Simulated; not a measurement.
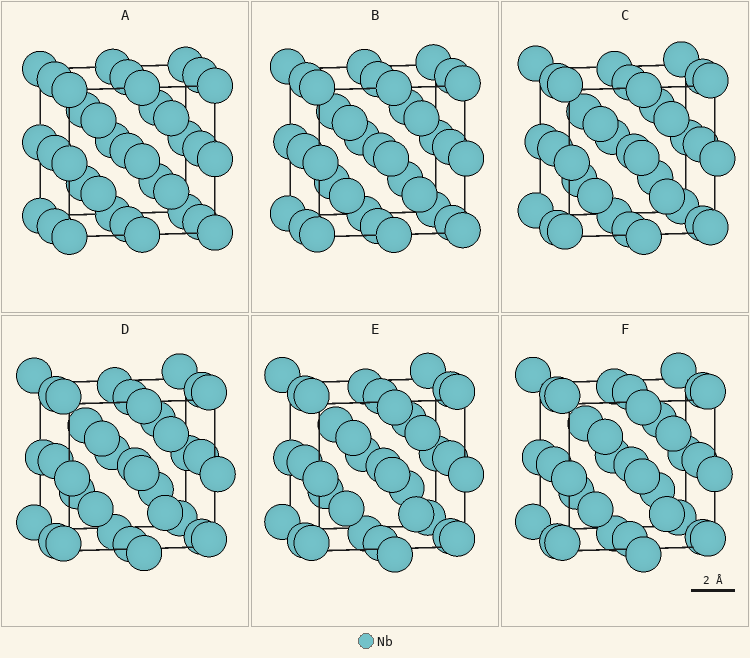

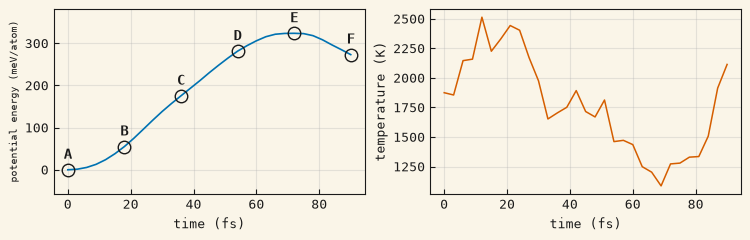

First-principles dynamics of a 16-atom cell of Nb, 90 fs long. The cell was cut from the bcc crystal. Frames (A at 0 fs, B at 18 fs, C at 36 fs, D at 54 fs, E at 72 fs, F at 90 fs) and the history of the run. Style: spheres-only. Shown: the simulation cell, slightly off an axis.

These are results of DFT r2SCAN-D3(BJ), scalar-relativistic, plane waves, PAW, not measurements. Set-up: plane-wave cutoff 500 eV; k-point mesh 2 × 2 × 2; Fermi-Dirac smearing 0.17 eV; volume 1.15 times that of the reference cell; Langevin thermostat (NVT); set temperature 2000 K; time step 3 fs; friction 0.02 per fs.

> What do the frames and curves show?

Over the second half the temperature averages 1491 K (spread ±275 K). The potential energy in the second half lies on average 295 meV per atom above the first frame. In the second half of the run the atoms are, in the root-mean-square, this far from where they began (common drift taken out): Nb 0.33 Å. The run lasts only 90 fs, too short to tell vibration from diffusion.

Limits of the set-up: the k-point mesh may be coarse for a cell with partly filled bands.

The run took 17 min on 4 threads of Arm Neoverse N1, on a shared host, peak memory 2.3 GiB.
